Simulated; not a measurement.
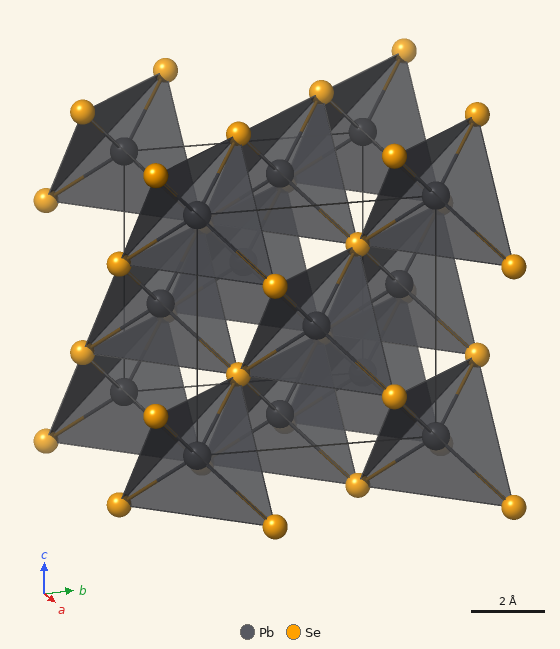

Reference structure: crystalline PbSe (built on the zincblende type) at its r2SCAN-relaxed geometry. The picture is a polyhedral view of the conventional cell (4 times the calculation's cell), seen slightly off an axis. Lengths and directions refer to the drawn axes.

All numbers below come from DFT, HSE06, plane waves, PAW. Set-up: plane-wave cutoff 420 eV; k-point mesh 4 × 4 × 4; occupations fixed; no spin polarisation.

The variant: The cell is strained by −4.0 % along b and +2.0 % across it (volume −0.1 %). The atoms and the free axis were relaxed with r2SCAN under that strain, and this is a single point on that geometry.

Input file:
```yaml
crystal:
  lattice:
    - [0.0, 3.4916682228, 3.2858167453]
    - [3.4916682228, 0.0, 3.2858167453]
    - [3.4916682228, 3.4916682228, 0.0]
  atoms:
    - { symbol: Pb, position: [0.0, 0.0, 0.0] }
    - { symbol: Se, position: [0.25, 0.25, 0.25] }
kpoints:
  mp_grid: { grid: [4, 4, 4] }
  band_path:
    path:
      - [0.0, 0.0, 0.0]
      - [-0.5, -0.5, 0.0]
      - [-0.375, -0.375, 0.25]
      - [-0.375, 0.0, 0.375]
      - [0.0, 0.0, 0.5]
      - [-0.5, -0.25, 0.25]
      - [0.25, -0.25, -0.5]
    npoints: 1
hamiltonian:
  xc: hse06
scf:
  occupations: { method: fixed }
  n_extra_bands: 4
output:
  forces: true
  stress: true
  eigenvalues: true
```

Launched with:
```bash
dft run input.yaml --threads 4 --pin off --max-ram 4608MiB --backend cpu --events-out ev --progress --plain --runs-dir out
```

**Predict the response.**

The energy changes by less than 1 meV per atom. Pressure: 0.1 GPa before, 0.1 GPa after. The principal stresses (compression positive) are 0.2 GPa along b and none across it. All forces vanish by symmetry. The space group (tolerance 0.01 Å) goes from F-43m (No. 216) to I-4m2 (No. 119).

Drawn alike, the variant:

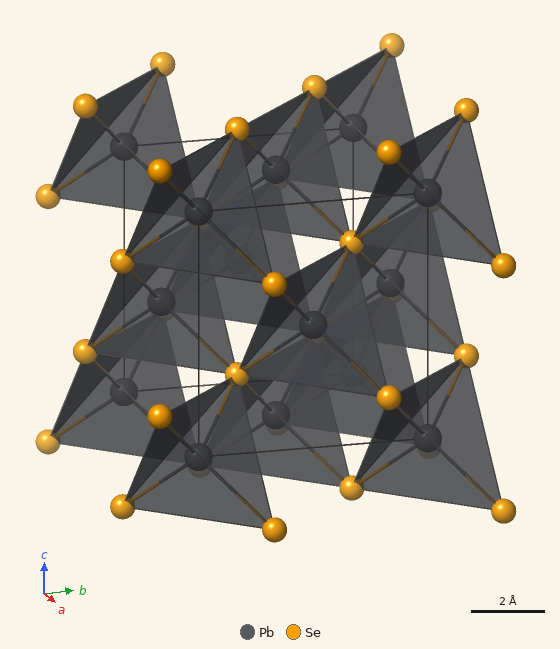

Run times: of two timed runs behind this (HSE06 single point; inputs of 2 atoms), the shorter needed 28 s of wall time and the longer 30 s, on 4 threads of Arm Neoverse V1. The hosts were shared with other jobs. The program was a development build.
